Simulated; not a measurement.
## Run report: Na, geometry relaxation

System: Na (1 atom in the cell).
Method: DFT, PBE, PAW with the program's default frozen-core files, scalar-relativistic, no spin polarisation.

The structure was built on a prototype by a generator; it need not be a known phase. It belongs to a series of runs on one base structure; here: cell relaxed at zero pressure. Figures and captions count atoms from 1; the log counts them from 0 in places.

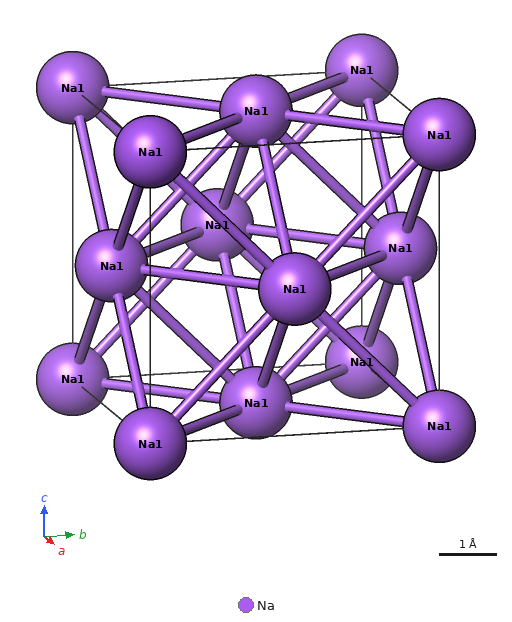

**Figure 1.** The input geometry (ball-and-stick view of the cell 4 times as large as that of the calculation, set on its symmetry axes, seen slightly off an axis; atoms are numbered from 1 in the order of the input). An atom can appear more than once, as a periodic image. Near neighbours in the periodic cell (some may lie outside the picture): Na has 12 Na at 3.74 Å.

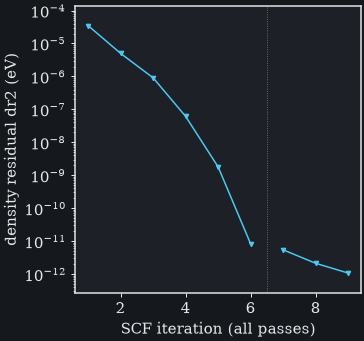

**Figure 2.** Convergence of the self-consistent field: density residual dr2 against the SCF iteration. The dotted lines part the SCF passes of the relaxation: geometry steps, rejected trials and re-solves on a re-selected basis. The passes take 6 and 3 iterations.

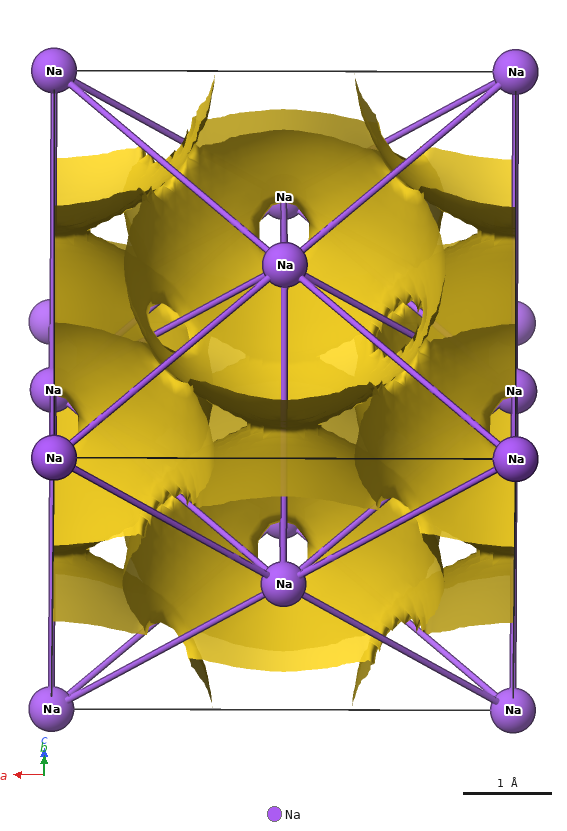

**Figure 3.** Isosurface of the ELF at 0.45 (yellow), seen at an oblique angle. Core shells and regions of very low density are left out. Sticks mark near contacts. The outline is the cell set on symmetry axes. Values along the shortest contacts: Na–Na (3.74 Å): the ELF is about 0.45 at the midpoint, which marks nearly free electrons, as in a simple metal. Core electrons are frozen (PAW), so the fields are smoothed inside the atomic spheres.

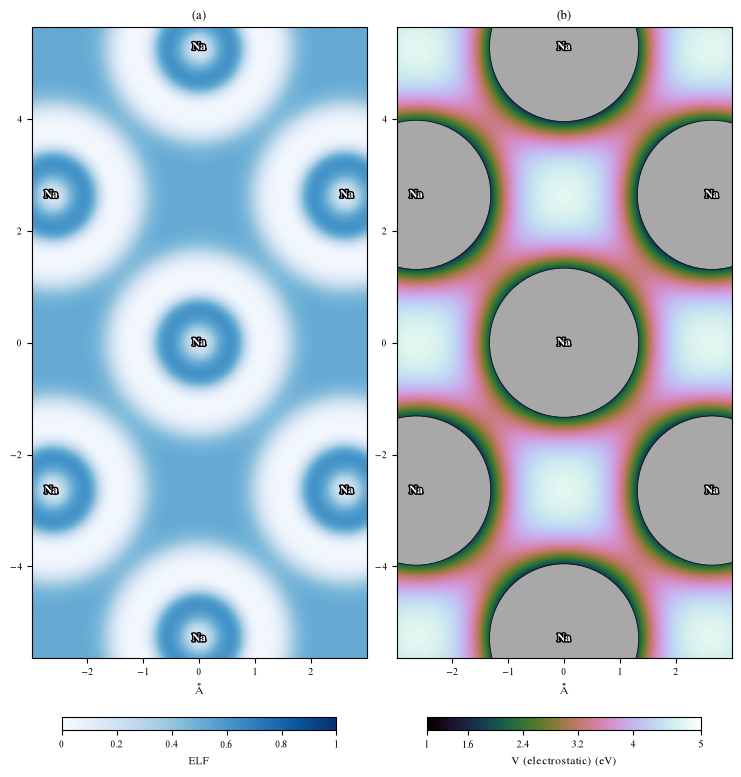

**Figure 4.** (a) electron localisation function; (b) electrostatic potential energy of an electron on the (100) plane of the conventional cell. Grey discs, where drawn, cover atomic cores. The section cuts through Na sites. Na–Na (3.74 Å): the ELF is about 0.45 at the midpoint, as expected for metallic bonding. The strong features right at Na lie inside the PAW spheres (semicore, d or f shells) and say nothing about bonding. Outside the cores the potential energy rises away from the atoms and is highest about 2.6 Å from the nearest atoms; outside the discs it spans about 3 eV, and its zero is arbitrary.

These pictures come from the run below.

### The input
```yaml
crystal:
  lattice:
    - [0.0, 2.6440235555, 2.6440235555]
    - [2.6440235555, 0.0, 2.6440235555]
    - [2.6440235555, 2.6440235555, 0.0]
  atoms:
    - { symbol: Na, position: [0.0, 0.0, 0.0] }
kpoints:
  mp_grid: { grid: [13, 13, 13] }
scf:
  occupations: { method: fermi_dirac, width: 0.08 }
hamiltonian:
  xc: pbe
  pseudopotentials: { kind: paw }
output:
  forces: true
  stress: true
  write_density: true
  write_potential: true
  elf: true
  volumetric_format: npy
relax:
  f_tol: 0.005
  max_steps: 40
  cell: {}
```

Launched with:
```bash
dft run input.yaml --threads 1 --pin off --max-ram 3584MiB --backend cpu --events-out ev --progress --plain --runs-dir out
```

### Output
```
Engine: dft, x86_64-unknown-linux-gnu
Pseudopotentials: kind: paw
Pseudopotential: Na, paw, valence charge 9, recommended cutoff 420 eV (normal), Na.paw
Functional definition: PBE
  parameter kappa = 0.804
  parameter beta = 0.06672455060314922
  exchange = pbe_x(kappa = kappa, mu = beta*pi^2/3)
  correlation = pbe_c(beta = beta)
Crystal: 1 atoms, lattice volume = 36.968 Å³
Basis set: ecut = 420 eV, 725 PW (Γ), exchange–correlation on 50×50×50 points (8 copies of the dense FFT grid, shifted against one another)
Bands: 9, of which v1, the nominal top of the filled ones, is band 5 counted from 1 (4 counted from 0)
Symmetry: 48 space group operations
Space group: Fm-3m (ITA 225), of the structure as read, at distance tolerance 3.3e-5 Å
k-points: 84 of 2197
Non-local potential: Na, projectors of the file, l = 0: 3, l = 1: 2, l = 2: 1
PAW form: soft (Blöchl's): semilocal exchange-correlation on the pseudo side does not see the compensation charge
PAW one-centre angular grid: Na, 110 points (default); XC on 64 Gauss nodes
Initial density: superposition of atomic densities (neutral atoms: chi_scale 0, normalization atom), corrected by the library's trained network
Initial wavefunctions: pseudopotential atomic-orbital guess
Functional: x = pbe(κ = 0.804, μ = 0.2195149727645171), c = pbe(β = 0.06672455060314922)
SCF iter   1: F=—  HF=-1486.420054 eV  |F-HF|=—  |Δ(HF+E_count)|=         —  Δρ=4.54e-4  dr2=3.49e-5  ethr=1.77e-3  ⟨swp⟩=5.0  Hψ=4858  notcnv=0
preconditioner: auto → none  [metal: Δε(μ)=0.120 eV  Ē_g=7.808 eV  σ=0.080 eV  W_gap=0.34  n_scr=8 (ndim 8)  ℏωp=6.1 eV  f_vac=0.000  D(μ)=0.58/eV (n_scr^D=0)  sad-step TF]
SCF iter   2: F=—  HF=-1486.419944 eV  |F-HF|=—  |Δ(HF+E_count)|=   1.10e-4  Δρ=1.34e-4  dr2=5.00e-6  ethr=3.88e-7  ⟨swp⟩=2.3  Hψ=1853  notcnv=0
SCF iter   3: F=—  HF=-1486.419963 eV  |F-HF|=—  |Δ(HF+E_count)|=   1.90e-5  Δρ=5.51e-5  dr2=9.06e-7  ethr=5.55e-8  ⟨swp⟩=2.0  Hψ=1055  notcnv=0
iter 4 did not close the SCF: its close was put off for the readings that it lacked (scf_convergence_deferred on its scf_iter line)
SCF iter   4: F=-1486.419967 eV  HF=-1486.419967 eV  |F-HF|=6.76e-8  |Δ(HF+E_count)|=   4.33e-6  Δρ=1.99e-5  dr2=6.11e-8  ethr=1.01e-8  ⟨swp⟩=2.0  Hψ=1058  notcnv=0
iter 5 did not close the SCF: its close was put off for the readings that it lacked (scf_convergence_deferred on its scf_iter line)
SCF iter   5: F=-1486.419967 eV  HF=-1486.419967 eV  |F-HF|=1.22e-9  |Δ(HF+E_count)|=   3.49e-8  Δρ=3.20e-6  dr2=1.78e-9  ethr=6.79e-10  ⟨swp⟩=2.0  Hψ=1085  notcnv=0
SCF iter   6: F=-1486.419967 eV  HF=-1486.419967 eV  |F-HF|=9.32e-12  |Δ(HF+E_count)|=  6.12e-10  Δρ=2.33e-7  dr2=8.18e-12  ethr=1.98e-11  ⟨swp⟩=4.1  Hψ=3242  notcnv=0
SCF 1 converged in 6 iterations: F = -1486.419967 eV  dr2 = 8.18e-12
  greatest PAW one-centre occupation: 0.999 electrons in one spin orbital (limit 2), on the Na atom at site 0 (counted from 0), in its partial waves of l = 0
relax step   1: F+E_penalty+E_count = -1486.41996707 eV  Δ(F+E_penalty+E_count) = +0.000e0 eV  max|allowed force component| = 0.000e0 eV/Å  Δτ_max = 0.0000 Å  P = +0.031 GPa  Ω = 36.968 Å³  (6 SCF iters, accepted)
Initial density: handed on by an earlier stage of this run
Initial wavefunctions: pseudopotential atomic-orbital guess (no wavefunctions were taken with the density)
iter 1 solved again at ethr=3.75e-8 eV; its pass at ethr=3.10e-3 eV (dr2=3.37e-6 eV) is discarded
SCF iter   1: F=—  HF=-1486.419961 eV  |F-HF|=—  |Δ(HF+E_count)|=         —  Δρ=1.71e-7  dr2=5.43e-12  ethr=3.75e-8  ⟨swp⟩=3.7  Hψ=7026  notcnv=0
eigensolver tolerance schedule: the retry pair's looser diagonalisation over-reported the residual by 621948.93 of it (diagonalisation noise at an unbounded share of the residual, at the tolerance the schedule requests for it); recorded, not acted on — ethr = c·dr2/N_el stays at c = 1.0e-1
preconditioner: auto → none  [metal: Δε(μ)=0.120 eV  Ē_g=7.807 eV  σ=0.080 eV  W_gap=0.34  n_scr=8 (ndim 8)  ℏωp=6.1 eV  f_vac=0.000  D(μ)=0.58/eV (n_scr^D=0)]
SCF iter   2: F=—  HF=-1486.419967 eV  |F-HF|=—  |Δ(HF+E_count)|=   6.37e-6  Δρ=1.23e-7  dr2=2.12e-12  ethr=1.00e-12  ⟨swp⟩=8.3  Hψ=4183  notcnv=0
SCF iter   3: F=-1486.419967 eV  HF=-1486.419967 eV  |F-HF|=6.82e-13  |Δ(HF+E_count)|=  1.82e-12  Δρ=7.79e-8  dr2=1.07e-12  ethr=1.00e-12  ⟨swp⟩=3.2  Hψ=2649  notcnv=0
SCF 2 converged in 3 iterations: F = -1486.419967 eV  dr2 = 1.07e-12
relax step   2: F+E_penalty+E_count = -1486.41996707 eV  Δ(F+E_penalty+E_count) = -6.366e-12 eV  max|allowed force component| = 0.000e0 eV/Å  Δτ_max = 0.0000 Å  P = +0.031 GPa  Ω = 36.968 Å³  stress off target by 3.15e-2 GPa  SCF on the basis re-selected at this cell (its energy is not comparable with the rows above)  (3 SCF iters)
basis re-selected at this cell: Δ(F+E_penalty+E_count) = -6.366e-12 eV, ΔP = +0.000 GPa vs the last step (what re-selecting the basis moved, of the pressure what is left beyond the Pulay correction that the steps carried, after the strain that the cell walked since its last selection, with what the two solves' SCF thresholds leave and, on support functions, any second-order correction that the steps lacked; it is no measure of the basis error at this ecutwfc). This SCF's stress stands 3.15e-2 GPa from its target on what of the cell is left free (relax.cell.stress_tol is 5.00e-2 GPa) and its largest allowed force component is 0.00e0 eV/Å (relax.f_tol is 5.00e-3 eV/Å): within both
SCF converged after 3 iterations
Free energy (F): -1486.419967 eV
Harris-Foulkes:  -1486.419967 eV  (|F-HF|=6.82e-13)
Internal energy: -1486.408214 eV  (E = F + TS)
E sigma→0 (E₀):  -1486.414091 eV
Entropy (-TS):   -0.011753 eV (-11.753 meV/atom)
Fermi energy:    1.761198 eV
--- Per-component energies (eV) ---
  E_band       = -240.954240
  E_kinetic    = 120.179149
  E_local      = -1442.041315  (includes V_loc(G=0)·N_el)
  E_nonlocal   = 115.110522
  E_hartree    = 527.498521
  E_xc         = -38.356362
  E_vxc        = -49.282863  (∫ρ·V_xc dr)
  E_paw        = -263.162939  (= ΣΔE_a)
  E_vpaw       = -39.916792  (= ΣTr[D̂ρ^β])
  E_aug_tail   = -0.000028  (compensation charges beyond the density's cutoff)
  E_ewald      = -505.635762
  E_smearing   = -0.011753  (= −TS)
  E_closure    = 0.000000  (closes the sum)
  Σ components = -1486.419967   (vs F -1486.419967, Δ=0.00e0)
--- Forces (eV/Å), atoms counted from 1 ---
  atom   1  Na    -0.00000000     0.00000000     0.00000000
  max |Σ_I F_I| component: 1.38e-30 eV/Å
--- Stress (GPa, compression-positive) ---
        0.031461      -0.000000       0.000000
       -0.000000       0.031461      -0.000000
        0.000000       0.000000       0.031461
  P = ⅓ Tr σ = 0.0315 GPa (0.315 kbar)
--- Band table (eV; the first three rows and the last of 84) ---
  k-point 0: bands = ["-51.2390", "-23.1434", "-23.1434", "-23.1434", "-1.5298", "12.8612", "12.8612", "12.8612", "13.9619"]
  k-point 1: bands = ["-51.2389", "-23.1454", "-23.1437", "-23.1437", "-1.4312", "11.4079", "12.6602", "12.6602", "14.0156"]
  k-point 2: bands = ["-51.2386", "-23.1511", "-23.1445", "-23.1445", "-1.1367", "9.5194", "12.3212", "12.3212", "13.6291"]
  k-point 83: bands = ["-51.2366", "-23.1680", "-23.1651", "-23.1562", "4.0205", "4.9576", "5.2741", "6.6027", "14.2228"]
--- Relaxed structure (1 steps of the walk, 1 accepted, 1 SCFs on fresh bases) ---
  F+E_penalty+E_count = -1486.41996707 eV   max|allowed force component| = 0.000e0 eV/Å   (the final SCF, on the basis selected at the relaxed cell)
  cell:  # Å, volume = 36.9680 Å³
    - [0.0, 2.6440235555, 2.6440235555]
    - [2.6440235555, 0.0, 2.6440235555]
    - [2.6440235555, 2.6440235555, 0.0]
  atoms:
    - { symbol: Na, position: [0.0, 0.0, 0.0] }
```

### File rho_z.tsv
```
# z_ang	rho[e/angstrom^3]
# format = dft-planar-average/11
# lattice	0.000000000	2.644023556	2.644023556
# lattice	2.644023556	0.000000000	2.644023556
# lattice	2.644023556	2.644023556	0.000000000
# sites	1
# site	11	0.000000000	0.000000000	0.000000000
0.000000	9.525552e-1
0.149569	8.750429e-1
0.299137	6.730464e-1
0.448706	4.258834e-1
0.598274	2.222625e-1
0.747843	1.069410e-1
0.897411	6.107857e-2
1.046980	4.389087e-2
1.196548	3.578604e-2
1.346117	3.230807e-2
1.495686	3.070425e-2
1.645254	3.010552e-2
1.794823	2.984538e-2
1.944391	2.984538e-2
2.093960	3.010552e-2
2.243528	3.070425e-2
2.393097	3.230807e-2
2.542666	3.578604e-2
2.692234	4.389087e-2
2.841803	6.107857e-2
2.991371	1.069410e-1
3.140940	2.222625e-1
3.290508	4.258834e-1
3.440077	6.730464e-1
3.589645	8.750429e-1
```

### File v_z.tsv
```
# z_ang	v_es[eV]	v_tot[eV]
# format = dft-planar-average/11
# xc	pbe
# density_cutoff_ev	1680
# datasets	Na=:simpson_from_first_knot:soft
# lattice	0.000000000	2.644023556	2.644023556
# lattice	2.644023556	0.000000000	2.644023556
# lattice	2.644023556	2.644023556	0.000000000
# sites	1
# site	11	0.000000000	0.000000000	0.000000000
0.000000	-4.590443e0	-1.232650e1
0.149569	-4.216226e0	-1.189082e1
0.299137	-3.182774e0	-1.067556e1
0.448706	-1.742738e0	-8.940516e0
0.598274	-2.511525e-1	-7.054939e0
0.747843	9.747519e-1	-5.384025e0
0.897411	1.824750e0	-4.129021e0
1.046980	2.401462e0	-3.264379e0
1.196548	2.832311e0	-2.644054e0
1.346117	3.164927e0	-2.189367e0
1.495686	3.409914e0	-1.950553e0
1.645254	3.571834e0	-1.863326e0
1.794823	3.652436e0	-1.792764e0
1.944391	3.652436e0	-1.792764e0
2.093960	3.571834e0	-1.863326e0
2.243528	3.409914e0	-1.950553e0
2.393097	3.164927e0	-2.189367e0
2.542666	2.832311e0	-2.644054e0
2.692234	2.401462e0	-3.264379e0
2.841803	1.824750e0	-4.129021e0
2.991371	9.747519e-1	-5.384025e0
3.140940	-2.511525e-1	-7.054939e0
3.290508	-1.742738e0	-8.940516e0
3.440077	-3.182774e0	-1.067556e1
3.589645	-4.216226e0	-1.189082e1
```

### Trajectory as extended XYZ (Å, eV, eV/Å), 2 frames, from step=1 to step=2
```
1
Lattice="0.0000 2.6440 2.6440 2.6440 0.0000 2.6440 2.6440 2.6440 0.0000" Properties=species:S:1:pos:R:3:forces:R:3 step=1 energy=-1486.41997 pressure_GPa=0.03
Na    0.0000    0.0000    0.0000    0.0000   0.0000   0.0000
1
Lattice="0.0000 2.6440 2.6440 2.6440 0.0000 2.6440 2.6440 2.6440 0.0000" Properties=species:S:1:pos:R:3:forces:R:3 step=2 energy=-1486.41997 pressure_GPa=0.03
Na    0.0000    0.0000    0.0000    0.0000   0.0000   0.0000
```

### Results in brief

- outcome: converged
- space group (tolerance 0.01 Å): Fm-3m (225)
- electrons treated: 9
- free energy: −1486.4200 eV
- Fermi energy: 1.761 eV
- pressure: 0.03 GPa
- final volume: 36.97 Å³
- largest force (length of the vector) at the end: under 0.001 eV/Å
- final cell: a = 3.739 Å, b = 3.739 Å, c = 3.739 Å, α = 60.00°, β = 60.00°, γ = 60.00°
- hardware: 1 thread of Intel Xeon @ 2.90GHz (Ice Lake), 32 GiB of memory available, shared host
- wall time: 2.7 s
- peak memory: 0.36 GiB
